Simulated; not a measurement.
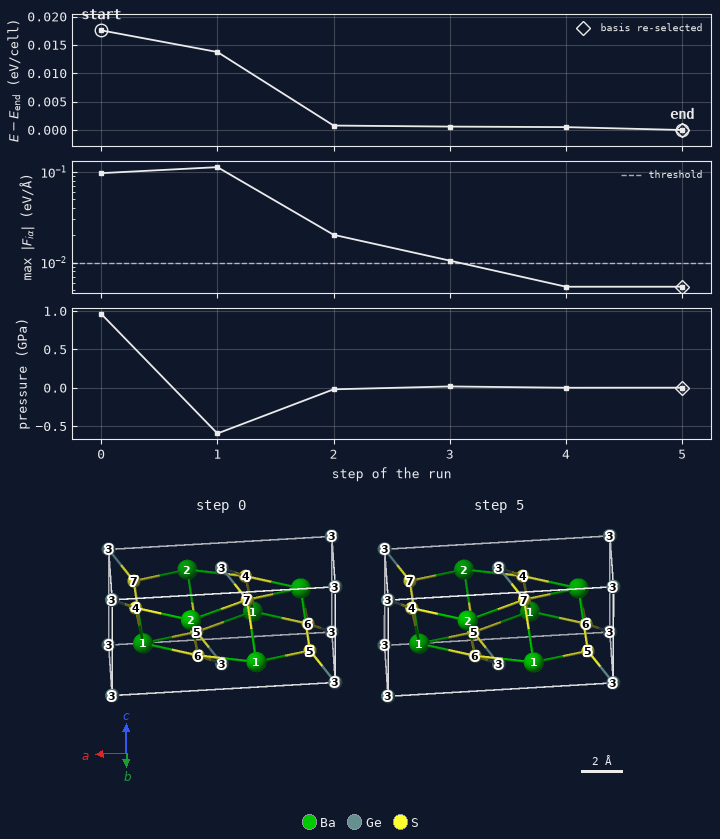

First and last geometry of a relaxation of crystalline Ba2GeS4 (built on the K2PdF4-12 type type), with the history of the run. Style: ball-and-stick. Shown: the conventional cell (2 times the calculation's cell), from a free direction. Lengths and directions refer to the drawn axes.

Method: DFT, r2SCAN+rVV10, plane waves, PAW.

The input:
```yaml
crystal:
  lattice:
    - [5.5281640526, -3.4752923482, -0.0957243007]
    - [5.5281640526, 3.4752923482, -0.0957243007]
    - [-0.1813024846, 0.0, 5.0657228956]
  atoms:
    - { symbol: Ba, position: [0.3533182215, 0.3533182215, 0.2612624437] }
    - { symbol: Ba, position: [0.6466817785, 0.6466817785, 0.7387375563] }
    - { symbol: Ge, position: [0.0, 0.0, 0.0] }
    - { symbol: S, position: [0.1246190657, 0.6562407065, 0.7763415507] }
    - { symbol: S, position: [0.3437592935, 0.8753809343, 0.2236584493] }
    - { symbol: S, position: [0.8753809343, 0.3437592935, 0.2236584493] }
    - { symbol: S, position: [0.6562407065, 0.1246190657, 0.7763415507] }
kpoints:
  mp_grid: { grid: [4, 4, 4] }
hamiltonian:
  xc: r2scan
  dispersion: rvv10
scf:
  occupations: { method: fermi_dirac, width: 0.03 }
relax:
  f_tol: 0.01
  cell: {}
  max_steps: 120
output:
  write_density: true
  write_potential: true
  elf: true
  volumetric_format: npy
```

Run as
```bash
dft run input.yaml --threads 4 --pin off --max-ram 4608MiB --backend cpu --events-out ev --progress --plain --runs-dir out
```

**What do the curves and the structures tell?**

It converged. After 4 accepted moves (5 points after the start) the energy has fallen by 17.6 meV per cell of the calculation. The largest force component goes from 0.097 to 0.0054 eV/Å. Pressure: 0.96 GPa at the start and 0.00 GPa at the end. At 1 point the geometry stayed and the basis and grid were re-selected for the new cell (energy shift of 0.5 meV per cell of the calculation at most each time). The largest moves relative to the cell, 0.018 Å, are those of S4, S5, S6 and S7. S4 goes along [1 3 1]. By element the largest moves are S 0.018 Å, Ba 0.002 Å. Ge stays in place. The volume changes by +2.4 %, with a 11.058 → 11.164 Å (+1.0 %), b 6.951 → 7.011 Å (+0.9 %), c 5.069 → 5.095 Å (+0.5 %), β 93.0° → 93.2°. Some distances before and after: Ba1–S5 3.397 → 3.431 Å, Ba1–S4 3.207 → 3.238 Å, Ba1–S4 (another image) 3.119 → 3.150 Å, Ba1–S5 (another image) 3.146 → 3.173 Å. The space group stays C2/m (No. 12).

Time and hardware: the r2SCAN+rVV10 relaxation behind this (7 atoms in its input) took 75 s of wall time on 4 threads of Arm Neoverse V1, with a peak memory of 1.2 GiB. The host was shared, so the time is rough. The program was a development build.
